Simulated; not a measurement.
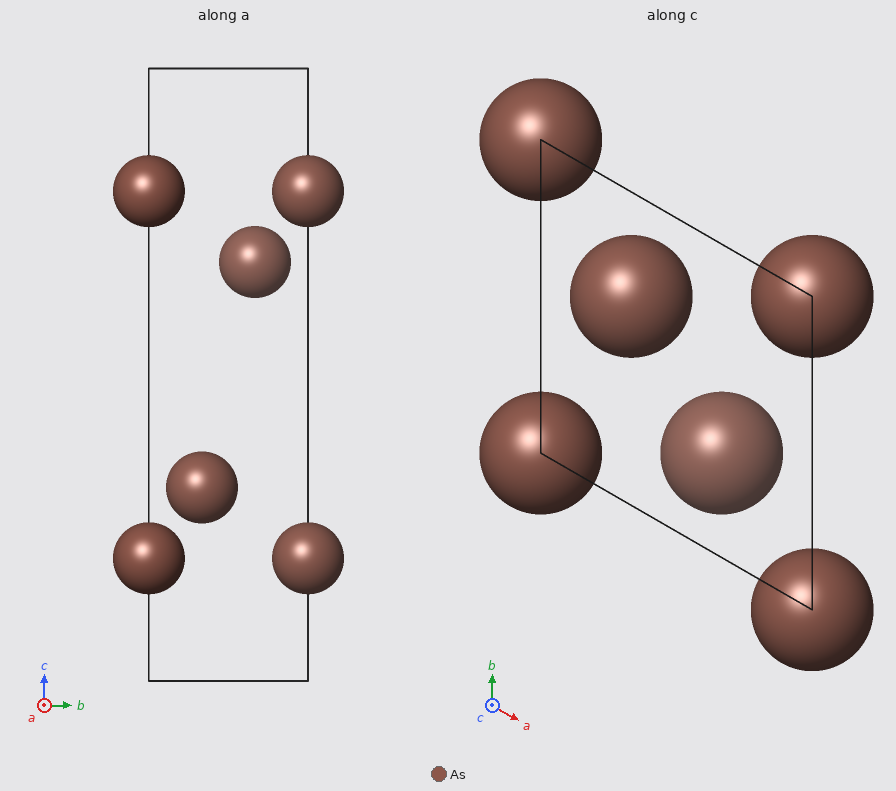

Crystal structure, spheres-only style, seen along the a axis and along the c axis. Lines trace the edges of the conventional unit cell.

As, space group P-3m1 (No. 164), a = 3.61 Å, b = 3.61 Å, c = 12.03 Å, α = 90.00°, β = 90.00°, γ = 120.00°.

Method used: DFT PBE, scalar-relativistic, plane waves, PAW. It ran with plane waves up to 420 eV, k-grid 12×12×4, Gaussian smearing of 0.02 eV, no spin polarisation.

**Predict the gap.**

A semiconductor at this level, with a gap of 1.34 eV, indirect; the smallest direct gap is 1.73 eV.

**What is the computed pressure?**

The computed pressure is 0.0 GPa, close to zero.

Provenance: a structure type filled with this element by a generator (whether the element takes this form wasn't checked). Earlier steps of the study may have refined or changed the cell and positions. A calculation with the program used it as input.

The PBE single point behind this (4 atoms in its input) took 1.9 min of wall time on one thread of Arm Neoverse V1, with a peak memory of 0.8 GiB. The host was shared, so the time is rough. The program was a development build.
